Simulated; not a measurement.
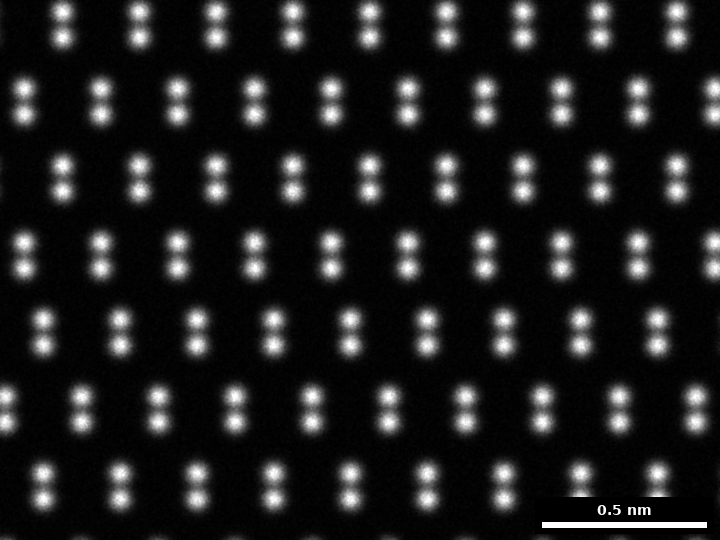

Z-contrast image of Pt (P6_3/mmc, No. 194) along [101]. Simulated incoherent Z contrast: every atom adds Z^1.7 spread by a probe of 0.50 Å full width; channelling and multiple scattering are left out. Shot noise was added.

One planar defect was built into the perfect crystal by geometry alone, without relaxation. Host structure: the input geometry of an electronic-structure calculation (not necessarily at equilibrium); the starting structure was generated, so it need not be a known form of this composition.

### Find the planar defect and say what kind it is.

A planar fault (a stacking fault) runs horizontally about 9 Å below the top edge. The part above it is shifted along the boundary by 1/4 of the 2.35 Å repeat of the rows (0.6 Å to the right, the same as 1.8 Å to the left); both parts keep the same orientation.

The run behind this (2 atoms in its input) needed 4.6 s of wall time on 2 threads of Intel Xeon Platinum 8375C (Ice Lake). The host was shared, and the program was a development build.
